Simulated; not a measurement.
## Ta: single-point calculation (part 2 of 2)

Continued. System: Ta (slab, 6 atoms in the cell). Method: DFT, PBEsol, all-electron LAPW, scalar-relativistic, no spin polarisation; 8×7×1 k-mesh, Fermi–Dirac smearing of 0.05 eV.

Geometry of the input (Å; fractional positions):
```
4.9676  0.0000  0.0000
0.0000  5.0868  0.0000
0.0000  0.0000  18.8681
Ta 0.3333  0.7500  0.4240
Ta 0.6667  0.2500  0.4240
Ta 0.8333  0.7500  0.5000
Ta 0.1667  0.2500  0.5000
Ta 0.3333  0.7500  0.5760
Ta 0.6667  0.2500  0.5760
```

### Output, continued
```
  k-point 2: bands = ["-213.8961", "-213.8961", "-213.8961", "-213.8961", "-213.8849", "-213.8849", "-213.8849", "-213.8849", "-213.8780", "-213.8780", "-213.8780", "-213.8780", "-213.8361", "-213.8361", "-213.8361", "-213.8361", "-213.8327", "-213.8327", "-213.8327", "-213.8327", "-213.5211", "-213.5211", "-213.5132", "-213.5132", "-213.5047", "-213.5047", "-213.4866", "-213.4866", "-213.4801", "-213.4801", "-65.0592", "-65.0410", "-65.0306", "-65.0163", "-64.6935", "-64.6825", "-31.8396", "-31.8190", "-31.8166", "-31.7691", "-31.6319", "-31.6059", "-31.5425", "-31.4847", "-31.4237", "-31.3822", "-31.3644", "-31.3519", "-31.1702", "-31.1298", "-31.0980", "-31.0932", "-30.9294", "-30.8733", "-16.9576", "-16.9571", "-16.9532", "-16.9512", "-16.9464", "-16.9462", "-16.9433", "-16.9393", "-16.9392", "-16.9369", "-16.9364", "-16.9350", "-16.9340", "-16.9332", "-16.9318", "-16.9311", "-16.9306", "-16.9290", "-16.9245", "-16.9232", "-16.8813", "-16.8798", "-16.8778", "-16.8769", "-16.8703", "-16.8693", "-16.8672", "-16.8660", "-16.5890", "-16.5869", "-16.5833", "-16.5819", "-16.5653", "-16.5595", "-16.5591", "-16.5535", "-16.5528", "-16.5500", "-16.5455", "-16.5443", "-16.5387", "-16.5366", "-3.1060", "-0.8555", "-0.3577", "-0.2968", "0.6112", "0.6273", "0.8363", "1.3114", "1.7756", "1.7980", "1.8492", "2.1169", "2.3735", "2.4649", "2.8026", "2.9172", "3.0558", "3.4187", "3.5088", "3.5438", "4.2438", "4.3502", "4.6848", "4.9238", "5.2529", "5.4242", "5.7227", "5.7615", "5.7736", "5.9892", "6.3404", "6.5606", "6.8295", "6.9781", "7.2505", "7.6336", "7.9600", "8.2611"]
  k-point 19: bands = ["-213.8961", "-213.8961", "-213.8961", "-213.8961", "-213.8849", "-213.8849", "-213.8849", "-213.8849", "-213.8780", "-213.8780", "-213.8780", "-213.8780", "-213.8361", "-213.8361", "-213.8361", "-213.8361", "-213.8327", "-213.8327", "-213.8327", "-213.8327", "-213.5211", "-213.5211", "-213.5132", "-213.5132", "-213.5047", "-213.5047", "-213.4866", "-213.4866", "-213.4801", "-213.4801", "-65.0494", "-65.0443", "-65.0259", "-65.0209", "-64.6941", "-64.6889", "-31.9333", "-31.9145", "-31.7188", "-31.6978", "-31.6233", "-31.6206", "-31.4308", "-31.4294", "-31.4222", "-31.3753", "-31.3663", "-31.3230", "-31.2178", "-31.1464", "-31.0455", "-31.0283", "-31.0193", "-31.0163", "-16.9564", "-16.9561", "-16.9540", "-16.9532", "-16.9454", "-16.9452", "-16.9421", "-16.9407", "-16.9377", "-16.9370", "-16.9369", "-16.9360", "-16.9332", "-16.9328", "-16.9307", "-16.9305", "-16.9302", "-16.9296", "-16.9235", "-16.9232", "-16.8784", "-16.8772", "-16.8743", "-16.8737", "-16.8733", "-16.8730", "-16.8697", "-16.8691", "-16.5875", "-16.5857", "-16.5857", "-16.5840", "-16.5616", "-16.5572", "-16.5566", "-16.5563", "-16.5548", "-16.5532", "-16.5458", "-16.5450", "-16.5382", "-16.5373", "-1.2576", "-1.1921", "-0.4952", "-0.3653", "-0.3565", "-0.0237", "0.8055", "1.1270", "1.6386", "1.7445", "1.8830", "1.9241", "2.1929", "2.3292", "2.7886", "2.8689", "3.0022", "3.2432", "4.2871", "4.4245", "4.5123", "4.5378", "4.7572", "5.0458", "5.2855", "5.8464", "5.8678", "5.8810", "5.9224", "5.9982", "6.1366", "6.2944", "6.9163", "7.3794", "7.8806", "8.0152", "8.0641", "8.2627"]
--- Löwdin populations: 6 sites ---
  site symbol       q [e]
     0     Ta     72.8828
     1     Ta     72.8828
     2     Ta     72.9433
     3     Ta     72.9433
     4     Ta     72.8828
     5     Ta     72.8828
  spilling = 0.001329 (of n_electrons = 438.000000)
```

### File dos.tsv
```
# E-E_F[eV]	g_bin_mean(E)[states/eV]	N(E)
# format = dft-dos/2
# fermi_ev = 2.925756
# fermi_mp_grid = 8 7 1
# fermi_mp_shift = 0 0 0
# tetrahedron_fermi_ev = 2.922628
# g_bin_mean(E): the states in a bin one row spacing wide, centred on E, divided by that spacing. States that the method places at a single energy (under output.dos.method: tetrahedron, those of a tetrahedron whose four corners have one energy) are counted whole in the row whose bin holds that energy (on the edge of two bins, in the lower row). The sum of g_bin_mean over a run of rows, times the row spacing, is the number of states from half a spacing under the first of them to half a spacing over the last (a plain sum, not the trapezoid rule).
-14.000000	0.000000e0	1.920000e2
-13.800000	0.000000e0	1.920000e2
-13.600000	0.000000e0	1.920000e2
-13.400000	0.000000e0	1.920000e2
-13.200000	0.000000e0	1.920000e2
-13.000000	0.000000e0	1.920000e2
-12.800000	0.000000e0	1.920000e2
-12.600000	0.000000e0	1.920000e2
-12.400000	0.000000e0	1.920000e2
-12.200000	0.000000e0	1.920000e2
-12.000000	0.000000e0	1.920000e2
-11.800000	0.000000e0	1.920000e2
-11.600000	0.000000e0	1.920000e2
-11.400000	0.000000e0	1.920000e2
-11.200000	0.000000e0	1.920000e2
-11.000000	0.000000e0	1.920000e2
-10.800000	0.000000e0	1.920000e2
-10.600000	0.000000e0	1.920000e2
-10.400000	0.000000e0	1.920000e2
-10.200000	0.000000e0	1.920000e2
-10.000000	0.000000e0	1.920000e2
-9.800000	0.000000e0	1.920000e2
-9.600000	0.000000e0	1.920000e2
-9.400000	0.000000e0	1.920000e2
-9.200000	0.000000e0	1.920000e2
-9.000000	0.000000e0	1.920000e2
-8.800000	0.000000e0	1.920000e2
-8.600000	0.000000e0	1.920000e2
-8.400000	0.000000e0	1.920000e2
-8.200000	0.000000e0	1.920000e2
-8.000000	0.000000e0	1.920000e2
-7.800000	0.000000e0	1.920000e2
-7.600000	0.000000e0	1.920000e2
-7.400000	0.000000e0	1.920000e2
-7.200000	0.000000e0	1.920000e2
-7.000000	0.000000e0	1.920000e2
-6.800000	8.312952e-4	1.920000e2
-6.600000	6.034160e-1	1.920360e2
-6.400000	7.328084e-1	1.921965e2
-6.200000	8.138251e-1	1.923465e2
-6.000000	8.218936e-1	1.925131e2
-5.800000	8.368511e-1	1.926770e2
-5.600000	8.856735e-1	1.928493e2
-5.400000	9.404201e-1	1.930315e2
-5.200000	1.328504e0	1.932776e2
-5.000000	1.030408e0	1.934962e2
-4.800000	8.645324e-1	1.936914e2
-4.600000	8.274993e-1	1.938547e2
-4.400000	1.444629e0	1.940593e2
-4.200000	1.655269e0	1.943844e2
-4.000000	2.239592e0	1.948132e2
-3.800000	1.534976e0	1.951515e2
-3.600000	3.438871e0	1.956514e2
-3.400000	8.754689e0	1.968159e2
-3.200000	7.899519e0	1.987085e2
-3.000000	6.840326e0	2.000384e2
-2.800000	5.469571e0	2.014748e2
-2.600000	2.435664e0	2.020373e2
-2.400000	3.290129e0	2.025586e2
-2.200000	5.642115e0	2.035242e2
-2.000000	6.447118e0	2.048470e2
-1.800000	7.989531e0	2.059123e2
-1.600000	9.903039e0	2.079186e2
-1.400000	1.026037e1	2.100548e2
-1.200000	9.028921e0	2.117662e2
-1.000000	8.671887e0	2.136154e2
-0.800000	7.142768e0	2.152266e2
-0.600000	8.372992e0	2.166726e2
-0.400000	8.056827e0	2.185642e2
-0.200000	9.269556e0	2.201087e2
0.000000	1.001791e1	2.220298e2
0.200000	8.270427e0	2.239549e2
0.400000	9.116284e0	2.256124e2
0.600000	9.959991e0	2.274844e2
0.800000	6.565353e0	2.291164e2
1.000000	7.060051e0	2.305617e2
1.200000	8.958301e0	2.322148e2
1.400000	1.074088e1	2.340564e2
1.600000	9.563547e0	2.363260e2
1.800000	9.024511e0	2.382320e2
2.000000	6.834991e0	2.396436e2
2.200000	7.329397e0	2.410382e2
2.400000	9.816187e0	2.428497e2
2.600000	8.073033e0	2.445999e2
2.800000	1.953380e1	2.473908e2
3.000000	1.093437e1	2.503552e2
3.200000	9.222715e0	2.528779e2
3.400000	3.810128e0	2.537256e2
3.600000	4.099182e0	2.544331e2
3.800000	4.591129e0	2.552419e2
4.000000	8.387643e0	2.566651e2
4.200000	4.877974e0	2.580534e2
4.400000	8.892795e0	2.594206e2
4.600000	5.852733e0	2.607141e2
4.800000	6.722967e0	2.620657e2
5.000000	9.262130e0	2.638393e2
5.200000	5.774713e0	2.652775e2
5.400000	6.686129e0	2.663885e2
5.600000	4.368879e0	2.677344e2
5.800000	1.768233e-1	2.680000e2
6.000000	0.000000e0	2.680000e2
6.200000	0.000000e0	2.680000e2
6.400000	0.000000e0	2.680000e2
6.600000	0.000000e0	2.680000e2
6.800000	0.000000e0	2.680000e2
7.000000	0.000000e0	2.680000e2
7.200000	0.000000e0	2.680000e2
7.400000	0.000000e0	2.680000e2
7.600000	0.000000e0	2.680000e2
7.800000	0.000000e0	2.680000e2
8.000000	0.000000e0	2.680000e2
```

### File populations.tsv
```
# site	symbol	l	j	q
# orbitals = lowdin
# n_electrons = 438.000000
# spilling = 0.001329
# projection_atom_Ta: 1s2 2s2 2p6 3s2 3p6 3d10 4s2 4p6 4d10 4f14 5s2 5p6 5d3 6s2
0	Ta	0_1S	-	2.000000
0	Ta	0_2S	-	1.999989
0	Ta	0_3S	-	1.999864
0	Ta	0_4S	-	1.998583
0	Ta	0_5S	-	1.977105
0	Ta	0_6S	-	1.024601
0	Ta	1_2P	-	6.000000
0	Ta	1_3P	-	5.999998
0	Ta	1_4P	-	5.999892
0	Ta	1_5P	-	5.981648
0	Ta	2_3D	-	9.999999
0	Ta	2_4D	-	9.999976
0	Ta	2_5D	-	3.901927
0	Ta	3_4F	-	13.999214
1	Ta	0_1S	-	2.000000
1	Ta	0_2S	-	1.999989
1	Ta	0_3S	-	1.999864
1	Ta	0_4S	-	1.998583
1	Ta	0_5S	-	1.977105
1	Ta	0_6S	-	1.024601
1	Ta	1_2P	-	6.000000
1	Ta	1_3P	-	5.999998
1	Ta	1_4P	-	5.999892
1	Ta	1_5P	-	5.981648
1	Ta	2_3D	-	9.999999
1	Ta	2_4D	-	9.999976
1	Ta	2_5D	-	3.901927
1	Ta	3_4F	-	13.999214
2	Ta	0_1S	-	2.000000
2	Ta	0_2S	-	1.999983
2	Ta	0_3S	-	1.999791
2	Ta	0_4S	-	1.997834
2	Ta	0_5S	-	1.965144
2	Ta	0_6S	-	0.943050
2	Ta	1_2P	-	6.000000
2	Ta	1_3P	-	5.999998
2	Ta	1_4P	-	5.999908
2	Ta	1_5P	-	5.985623
2	Ta	2_3D	-	9.999999
2	Ta	2_4D	-	9.999965
2	Ta	2_5D	-	4.052982
2	Ta	3_4F	-	13.999039
3	Ta	0_1S	-	2.000000
3	Ta	0_2S	-	1.999983
3	Ta	0_3S	-	1.999791
3	Ta	0_4S	-	1.997834
3	Ta	0_5S	-	1.965144
3	Ta	0_6S	-	0.943050
3	Ta	1_2P	-	6.000000
3	Ta	1_3P	-	5.999998
3	Ta	1_4P	-	5.999908
3	Ta	1_5P	-	5.985623
3	Ta	2_3D	-	9.999999
3	Ta	2_4D	-	9.999965
3	Ta	2_5D	-	4.052982
3	Ta	3_4F	-	13.999039
4	Ta	0_1S	-	2.000000
4	Ta	0_2S	-	1.999989
4	Ta	0_3S	-	1.999864
4	Ta	0_4S	-	1.998583
4	Ta	0_5S	-	1.977105
4	Ta	0_6S	-	1.024601
4	Ta	1_2P	-	6.000000
4	Ta	1_3P	-	5.999998
4	Ta	1_4P	-	5.999892
4	Ta	1_5P	-	5.981648
4	Ta	2_3D	-	9.999999
4	Ta	2_4D	-	9.999976
4	Ta	2_5D	-	3.901927
4	Ta	3_4F	-	13.999214
5	Ta	0_1S	-	2.000000
5	Ta	0_2S	-	1.999989
5	Ta	0_3S	-	1.999864
5	Ta	0_4S	-	1.998583
5	Ta	0_5S	-	1.977105
5	Ta	0_6S	-	1.024601
5	Ta	1_2P	-	6.000000
5	Ta	1_3P	-	5.999998
5	Ta	1_4P	-	5.999892
5	Ta	1_5P	-	5.981648
5	Ta	2_3D	-	9.999999
5	Ta	2_4D	-	9.999976
5	Ta	2_5D	-	3.901927
5	Ta	3_4F	-	13.999214
```

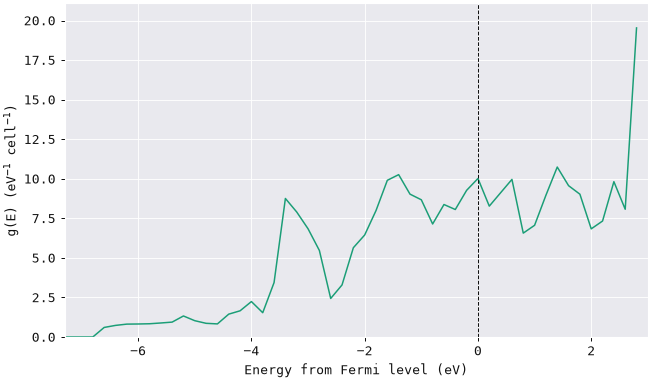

Fig. 1: Density of states, with energies from the Fermi level. There are states at the Fermi level: a metal at this level of theory.

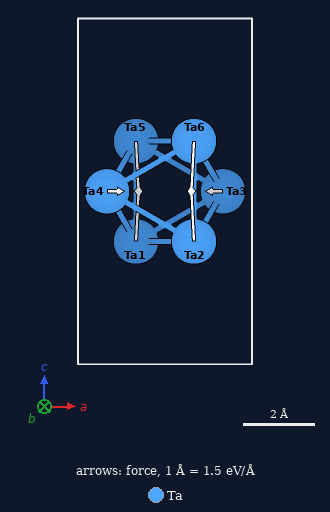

Fig. 2: Forces on the atoms as white arrows (ball-and-stick view of the cell of the calculation, with the vacuum cut short, along the b axis; atoms are numbered from 1 in the order of the input). The largest act on Ta1, Ta2, Ta5, Ta6 (2.48 eV/Å); Ta3, Ta4 (0.79 eV/Å). The geometry is not a stationary point of this energy.

### Key numbers

| quantity | value |
| --- | --- |
| outcome | converged |
| electrons in bands | 222 |
| free energy | −2546650.1583 eV |
| Fermi energy | 2.926 eV |
| electronic character | metal |
| largest force (length of the vector) | 2.481 eV/Å |
| hardware | 2 threads of Intel Xeon (Granite Rapids), 32 GiB of memory available, shared host |
| wall time | 3.3 min (CPU time 6.5 min) |
| peak memory | 1.7 GiB |

### Notes

Spin–orbit coupling is left out, which matters for Ta.
